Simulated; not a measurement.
# HgSe: what the fields show

Input

```
crystal:
  lattice:
    - [4.1556257898, 0.0, 0.0]
    - [-2.0778128949, 3.5988775026, 0.0]
    - [0.0, 0.0, 9.594841732]
  atoms:
    - { symbol: Hg, position: [0.6659323033, 0.0, 0.3333333333] }
    - { symbol: Hg, position: [0.0, 0.6659323033, 0.6666666667] }
    - { symbol: Hg, position: [0.3340676967, 0.3340676967, 0.0] }
    - { symbol: Se, position: [0.5435508133, 0.0, 0.8333333333] }
    - { symbol: Se, position: [0.0, 0.5435508133, 0.1666666667] }
    - { symbol: Se, position: [0.4564491867, 0.4564491867, 0.5] }
basis:
  ecutwfc: 420
kpoints:
  mp_grid: { grid: [12, 12, 4] }
hamiltonian:
  xc: pbesol
scf:
  occupations: { method: fixed }
output:
  forces: true
  stress: true
  eigenvalues: true
  write_density: true
  write_potential: true
  elf: true
  volumetric_format: npy
relax:
  adjacent_minimum: "off"
  f_tol: 0.002
  max_steps: 60
  cell: { stress_tol: 0.02, p_target: 2.25 }
```

Launched as:

```sh
dft run input.yaml --threads 4 --pin off --max-ram 10240MiB --backend cpu --events-out ev --progress --plain --runs-dir out
```

Below, planes, directions and counts refer to the conventional cell (a = 4.15 Å, b = 4.15 Å, c = 9.59 Å, α = 90.00°, β = 90.00°, γ = 120.00°).

The fields are those of the relaxed geometry.

Space group P3₁21; computed pressure about 2 GPa in this cell.

The calculation used an electronic-structure code, DFT PBEsol, scalar-relativistic, plane waves, PAW.

The density is the valence pseudo-density of a PAW calculation; it isn't the true density close to the nuclei.

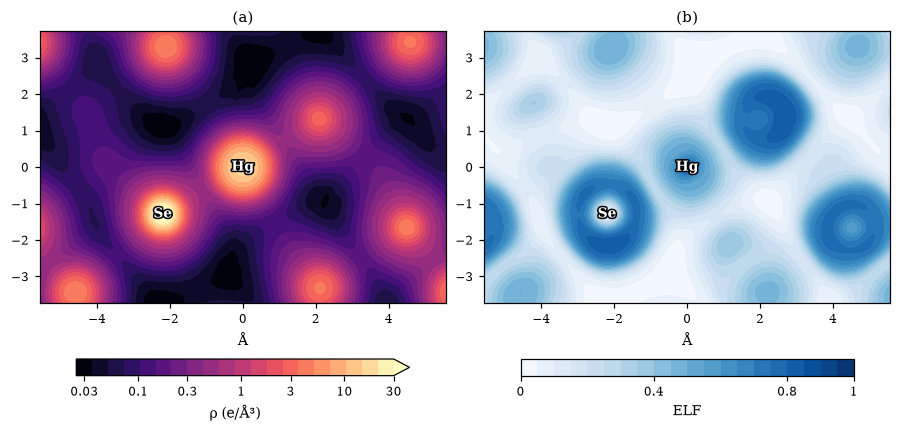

Figure 1. (a) valence charge density (pseudo); (b) ELF on the (111) plane of the conventional cell.

Question: What do the fields say about this system?

Answer: The section cuts through Hg and Se sites. Atoms just off the plane (Hg, 0.7 Å away and Se, 0.5 Å away) can leave unmarked features too. Hg–Se (2.54 Å): ρ is about 0.52 e/Å³ halfway; the ELF is about 0.40 at the midpoint and 0.25 at its lowest between the atoms. Between the atoms the lowest density in this plane is 0.03 e/Å³. The features right at Hg lie inside the PAW spheres, where the map follows smoothed inner orbitals and isn't to be read closely.

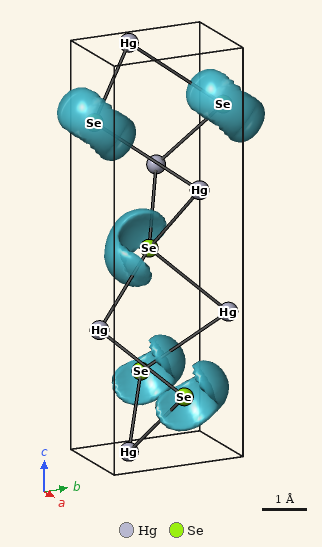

Figure 2. Isosurface of the electron localisation function at 0.8 (cyan), seen slightly off an axis. Only the valence region is drawn (cores and ρ < 0.01 e/Å³ removed). Sticks mark near contacts.

Question: Identify the bonds, lone pairs and shells in this picture.

Answer: The ELF exceeds this value in three regions wrapped around Se (the valence shell of each), counted in one cell of 6 atoms. Regions shared between cells count once.


 Hg–Se (2.92 Å): the ELF is about 0.25 at the midpoint.

Question: Metal or insulator at this level of theory?

Answer: It is gapped, with a Kohn–Sham gap of 0.53 eV on the k-point mesh, an upper bound to the gap of this method.

Timing: the PBEsol cell relaxation behind this (6 atoms in its input) took 77 s (wall time) on 4 threads of Arm Neoverse V2, with a peak memory of 0.81 GiB. The host was shared, and the program was a development build.
